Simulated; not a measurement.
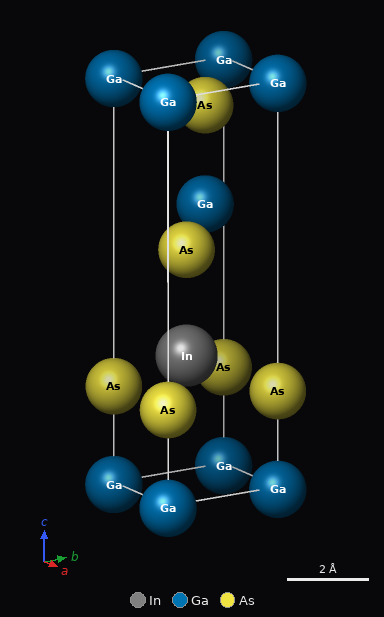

Structure drawing (spheres-only), viewed slightly off an axis. The simulation cell is drawn as a box.

The input:
```yaml
crystal:
  lattice:
    - [4.1661112717, 0.0, 0.0]
    - [-2.0830556358, 3.6079581962, 0.0]
    - [0.0, 0.0, 10.2422422741]
  atoms:
    - { symbol: In, position: [0.6666666667, 0.3333333333, 0.3348170169] }
    - { symbol: Ga, position: [0.0, 0.0, 0.993816358] }
    - { symbol: Ga, position: [0.3333333333, 0.6666666667, 0.6732361157] }
    - { symbol: As, position: [0.0, 0.0, 0.2359077512] }
    - { symbol: As, position: [0.6666666667, 0.3333333333, 0.5956236548] }
    - { symbol: As, position: [0.3333333333, 0.6666666667, 0.9165991034] }
basis:
  ecutwfc: 420
kpoints:
  mp_grid: { grid: [12, 12, 4] }
  band_path:
    path:
      - [[0.0, 0.0, 0.0], [0.5, 0.0, 0.0], [0.33333333, 0.33333333, 0.0], [0.0, 0.0, 0.0], [0.0, 0.0, 0.5], [0.5, 0.0, 0.5], [0.33333333, 0.33333333, 0.5], [0.0, 0.0, 0.5]]
      - [[0.5, 0.0, 0.5], [0.5, 0.0, 0.0]]
      - [[0.33333333, 0.33333333, 0.5], [0.33333333, 0.33333333, 0.0]]
    npoints: 14
hamiltonian:
  xc: pbe
scf:
  occupations: { method: gaussian, width: 0.1 }
  n_extra_bands: 15
output:
  forces: true
  stress: true
  eigenvalues: true
  populations: true
  dos: { projected: true, de: 0.02, nscf_kmesh: { grid: [15, 15, 5] } }
  bader: true
  write_density: true
  write_potential: true
  elf: true
  volumetric_format: npy
```
Run as:
```sh
dft run input.yaml --threads 1 --pin off --max-ram 2560MiB --backend cpu --events-out ev --progress --plain --runs-dir out
```

Run with DFT PBE, scalar-relativistic, plane waves, PAW and these settings: E_cut = 420 eV, a 12×12×4 grid in reciprocal space, Gaussian smearing of 0.1 eV, no spin polarisation.

Question: How are the electrons shared out in a Bader analysis?

Answer: In +0.73 e; Ga +0.67 e; As -0.73 to -0.65 e.

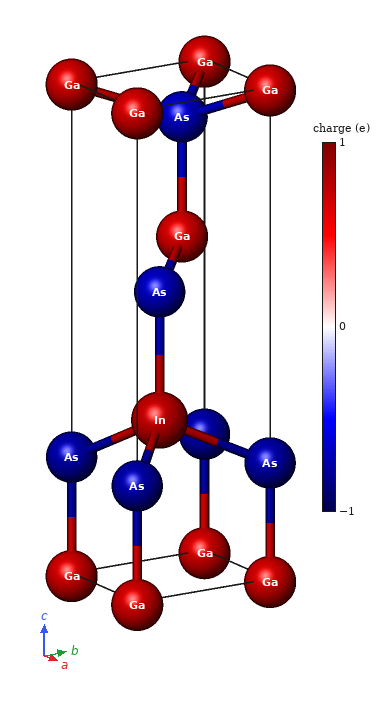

The atoms coloured by those charges.

Origin of the cell: a structure type filled with these elements by a generator (whether the compound takes this form wasn't checked). Earlier steps of the study may have refined or changed the cell and positions. It was run through an electronic-structure code as a DFT input.

Run time: the PBE single point behind this (6 atoms in its input) took 4.4 min on one thread of Arm Neoverse V2, with a peak memory of 0.94 GiB. The host was shared with other jobs. The program was a development build.
